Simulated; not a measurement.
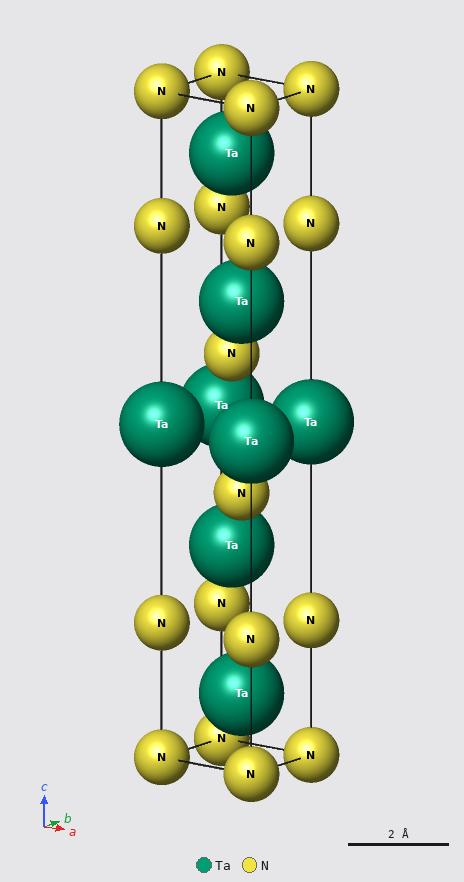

Spheres-only representation of a periodic structure, projected slightly off an axis. The parallelepiped is the conventional unit cell.

TaN, space group P-3m1 (No. 164), a = 3.03 Å, b = 3.03 Å, c = 13.55 Å, α = 90.00°, β = 90.00°, γ = 120.00°.

Level of theory: DFT PBE, scalar-relativistic, plane waves, PAW. Settings were wavefunction cutoff 420 eV, Brillouin-zone sampling on a 21×21×8 mesh, Gaussian smearing of 0.1 eV, no spin polarisation.

**Does it come out as a metal, or with a gap?**

No gap: in this calculation bands cross the Fermi level.

**What is the computed pressure?**

The computed pressure is 0.0 GPa, close to zero.

The structure comes from a structure type filled with these elements by a generator (whether the compound takes this form wasn't checked). Earlier steps of the study may have refined or changed the cell and positions. It was run through an electronic-structure code as a DFT input.

Time and hardware: the PBE single point behind this (10 atoms in its input) needed 88 s of wall time on one thread of Arm Neoverse V2, with a peak memory of 1.4 GiB. The host was shared, so the time is rough. The program was a development build.
